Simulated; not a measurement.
System: LaBi.

```cif
data_structure
_symmetry_space_group_name_H-M 'P 1'
_symmetry_Int_Tables_number 1
_cell_length_a 4.7109
_cell_length_b 4.7109
_cell_length_c 6.6623
_cell_angle_alpha 90.000
_cell_angle_beta 90.000
_cell_angle_gamma 90.000
_cell_volume 147.85
loop_
_atom_site_label
_atom_site_type_symbol
_atom_site_fract_x
_atom_site_fract_y
_atom_site_fract_z
_atom_site_occupancy
La1 La 0.50000 0.50000 0.99700 1
La2 La 0.00000 0.00000 0.49700 1
Bi1 Bi 0.50000 0.50000 0.50000 1
Bi2 Bi 0.00000 0.00000 0.00000 1
```

Space group I4mm; started from the rocksalt prototype; changed on purpose from its base cell (atom 1 (La) moved 0.02 A along z).

Computed with an electronic-structure code, DFT r2SCAN, scalar-relativistic, plane waves, PAW.

Question: What can the converged valence pseudo-density and electron localisation function tell about the bonding?

Answer: La–Bi (3.33 Å): ρ is about 0.19 e/Å³ halfway; the ELF peaks at about 0.55 in the valence shell of Bi, 1.4 Å from its nucleus, and drops to about 0.20 between the two atoms; no localised pair shows between them.

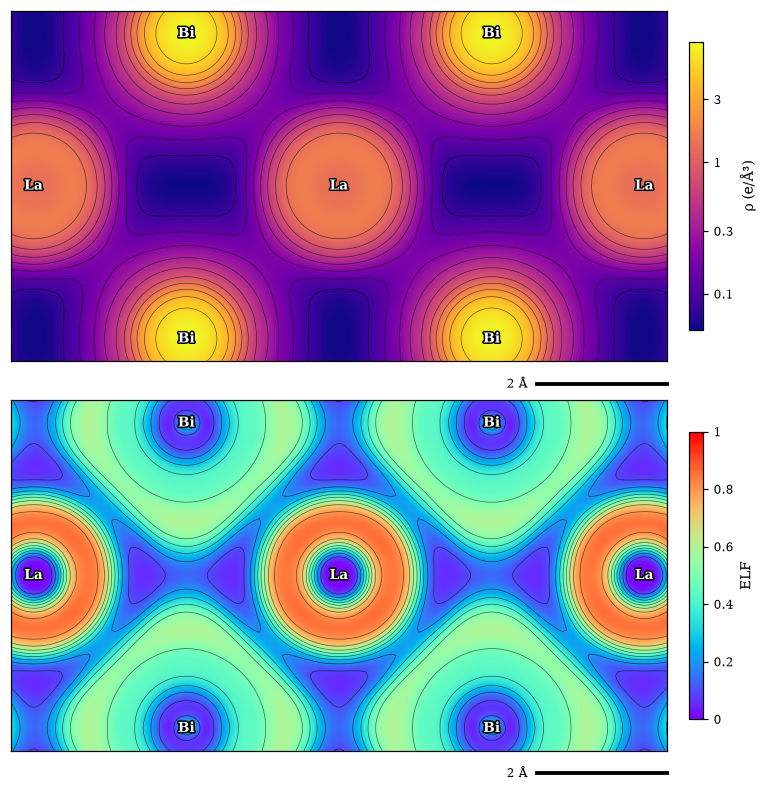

Computed valence pseudo-density and electron localisation function on the (001) plane of the conventional cell, in this order. 

The density is the valence pseudo-density of a PAW calculation; it isn't the true density close to the nuclei.

Timing: a run of the r2SCAN single point behind this (2 atoms in its input) needed 23 s (wall time) on 2 threads of Arm Neoverse V1, with a peak memory of 0.62 GiB. Launch command: `dft run input.yaml --threads 2 --pin off --max-ram 2662MiB --backend cpu --events-out ev --progress --plain --runs-dir out`. The host was shared with other jobs. The program was a development build.
